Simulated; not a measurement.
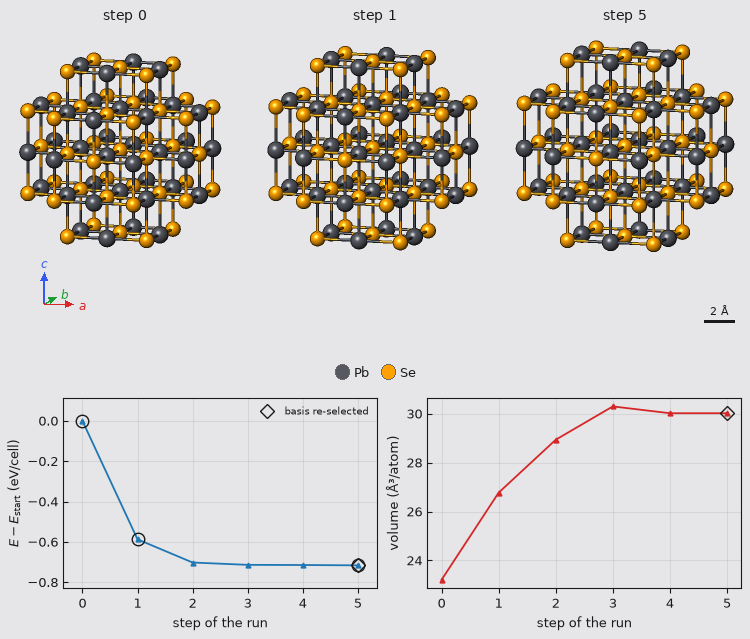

Frames of a relaxation of crystalline PbSe (a generated structure, set up in Fm-3m), marked on the history of the run. The picture is a ball-and-stick view of the conventional cell (4 times the calculation's cell), seen slightly off an axis. Lengths and directions refer to the drawn axes.

Case: cell and atoms relaxed from a first guess.

The calculation used DFT, PBE, PAW with the program's default frozen-core files, scalar-relativistic. Set-up: plane-wave cutoff 420 eV; k-point mesh 10 × 10 × 10; occupations fermi dirac; smearing width 0.03 eV; no spin polarisation; cell and atoms relaxed; force threshold 0.005 eV/Å; at most 80 steps.

### What happens along the run?

No atom moves by more than 0.005 Å relative to the cell. Cell: a = b = c 5.705 → 6.216 Å (+9.0 %). Volume +29.3 %. Near-neighbour distances that change, for instance: Pb–Se 2.853 → 3.108 Å. The space group stays Fm-3m (No. 225). Over 4 accepted moves (5 points after the start) the energy falls by 0.716 eV per cell of the calculation. All forces vanish by symmetry, so only the cell relaxes. Pressure: 21.15 GPa at the start and 0.05 GPa at the end. At 1 point the geometry stayed and the basis and grid were re-selected for the new cell (energy shift of 1.7 meV per cell of the calculation at most each time). The run took of the order of 13 core-seconds on a shared host. Energy changes below include the shifts from bases selected anew. From step 0 to 1: volume +15.3 %, energy −0.587 eV per cell of the calculation. From step 1 to 5: volume +12.1 %, energy −0.129 eV per cell of the calculation.

```
step  E − E(0), meV/atom  pressure, GPa  volume, Å³/atom                      note
   0                0.00          21.15           23.211                          
   1             -293.60           6.94           26.773                          
   2             -351.04           1.91           28.937                          
   3             -356.80          -0.43           30.299                          
   4             -357.20           0.00           30.021                          
   5             -358.04           0.05           30.021  same geometry, new basis
```
